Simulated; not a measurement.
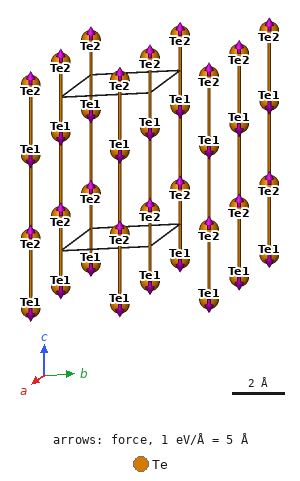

Starting geometry of solid Te (a generated structure, set up in P6/mmm) with the computed forces as purple arrows. The picture is a ball-and-stick view of the cell of the calculation, repeated 2 × 2 × 1 with one cell outlined, seen slightly off an axis.

Level of theory: DFT PBE, scalar-relativistic, plane waves, PAW.

Input
```yaml
crystal:
  lattice:
    - [3.490502972, 0.0, 0.0]
    - [-1.745251486, 3.0228642457, 0.0]
    - [0.0, 0.0, 6.1227708558]
  atoms:
    - { symbol: Te, position: [0.0, 0.0, 0.7727498631] }
    - { symbol: Te, position: [0.0, 0.0, 0.2272501369] }
basis:
  ecutwfc: 420
kpoints:
  mp_grid: { grid: [18, 18, 10] }
hamiltonian:
  xc: pbe
scf:
  occupations: { method: gaussian, width: 0.1 }
output:
  forces: true
  stress: true
  eigenvalues: true
relax:
  adjacent_minimum: "off"
  f_tol: 0.01
  max_steps: 80
  cell: { stress_tol: 0.05 }
```

Command:
```bash
dft run input.yaml --threads 1 --pin off --max-ram 2048MiB --backend cpu --events-out ev --progress --plain --runs-dir out
```

Q: Is this structure relaxed? If not, where do the atoms go?

A: It isn't relaxed: the largest force vector, on Te atoms, is 0.11 eV/Å. The atoms end up moving mostly along the starting forces (cosine between the two patterns 1.00). The largest moves relative to the cell, 0.14 Å, are those of Te1 and Te2. Te1 goes along −c. The volume changes by −3.7 %, with a = b 3.491 → 3.419 Å (−2.1 %), c 6.123 → 6.149 Å (+0.4 %). Among the contacts that change: Te1–Te2 2.783 → 3.075 Å, Te1–Te2 (another image) 3.340 → 3.075 Å. The space group stays P6/mmm (No. 191). The energy falls by 16.8 meV per atom in 7 accepted moves (9 points after the start). The largest force component goes from 0.11 to 0.00013 eV/Å. Pressure: 0.25 GPa at the start and 0.00 GPa at the end. The line search rejected the trial step at point 6 of the run, counted from 0. The SCF was repeated once at an unchanged geometry on a basis and grid sized afresh for the cell, which shifted the energy by 0.2 meV per atom at most.

Time and hardware: the PBE cell relaxation behind this (2 atoms in its input) took 2.6 min of wall time on one thread of AMD EPYC 7R43 (Zen 3), with a peak memory of 0.64 GiB. The host was shared, so the time is rough. The program was a development build.
